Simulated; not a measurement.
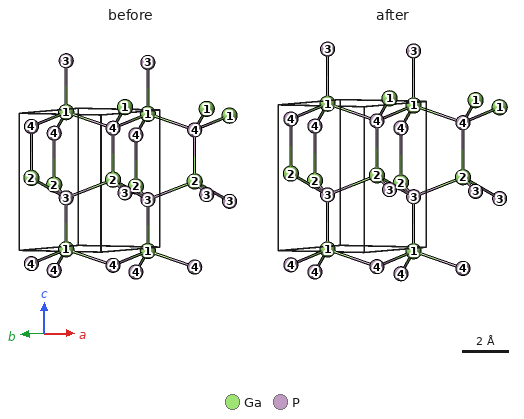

The structure of a crystal of GaP (built on the wurtzite type) before (left) and after (right) a relaxation, at one scale.

The picture is a ball-and-stick view of the cell of the calculation, repeated 2 × 1 × 1 with one cell outlined, seen from a free direction.

These are results of DFT, PBE, plane waves, PAW, not measurements. Settings: plane-wave cutoff 420 eV; k-point mesh 12 × 12 × 4; occupations fermi dirac; smearing width 0.02 eV; no spin polarisation; cell and atoms relaxed; force threshold 0.005 eV/Å.

**Describe what moved and what it gained.**

Over 6 accepted moves (8 points after the start) the energy falls by 158 meV per atom. Largest force component: 0.0011 eV/Å at the start, under 0.0001 eV/Å at the end. The pressure goes from 18.39 to 0.00 GPa. At 2 points the geometry stayed and the basis and grid were re-selected for the new cell (energy shift of 1.7 meV per atom at most each time). The atoms keep their places relative to the cell (all moves are under 0.005 Å). The drawn cell changes as follows: a = b 3.684 → 3.882 Å (+5.4 %), c 6.015 → 6.395 Å (+6.3 %); the volume changes by +18.0 %. Near-neighbour distances that change, for instance: Ga1–P3 2.256 → 2.392 Å, Ga1–P4 2.256 → 2.381 Å. The space group stays P6_3mc (No. 186). The run took about 60 core-seconds on a shared host.
